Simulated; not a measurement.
Structure (in its standard cell), the input geometry of an electronic-structure calculation (not necessarily at equilibrium); the starting structure was generated, so it need not be a known form of this composition:

```cif
data_structure
_symmetry_space_group_name_H-M 'Fm-3m'
_symmetry_Int_Tables_number 225
_cell_length_a 3.9610
_cell_length_b 3.9610
_cell_length_c 3.9610
_cell_angle_alpha 90.000
_cell_angle_beta 90.000
_cell_angle_gamma 90.000
_cell_volume 62.15
loop_
_atom_site_label
_atom_site_type_symbol
_atom_site_symmetry_multiplicity
_atom_site_Wyckoff_symbol
_atom_site_fract_x
_atom_site_fract_y
_atom_site_fract_z
_atom_site_occupancy
Mo1 Mo 4 a 0.00000 0.00000 0.00000 1
```

What does the kinematic electron diffraction pattern along [111] look like at 80 kV (B = 0.5 Å²)?

The spots form a hexagonal net with both shortest vectors at d = 1.40 Å, 60.0° apart. They are -2 2 0 and -2 0 2. The pattern has symmetry 6mm. The lattice centring (F) removes all reflections that break h + k = 2n, h + l = 2n.

Strongest reflections with d > 0.80 Å, one of each family (|F|² from tabulated Gaussian fits of the electron scattering factors, times a small damping for the curvature of the Ewald sphere):

| hkl | d (Å) | I (strongest = 100) |
| --- | --- | --- |
| 2 0 -2 | 1.400 | 100 |
| 4 -2 -2 | 0.809 | 17 |

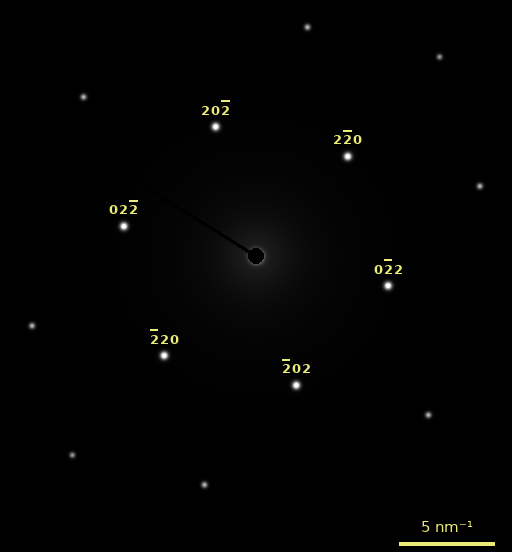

Calculated pattern, seen from the source side with [111] pointing towards the source.

Cost: the calculation behind this took 1.1 s on 2 threads (processor not recorded). The program was a development build.
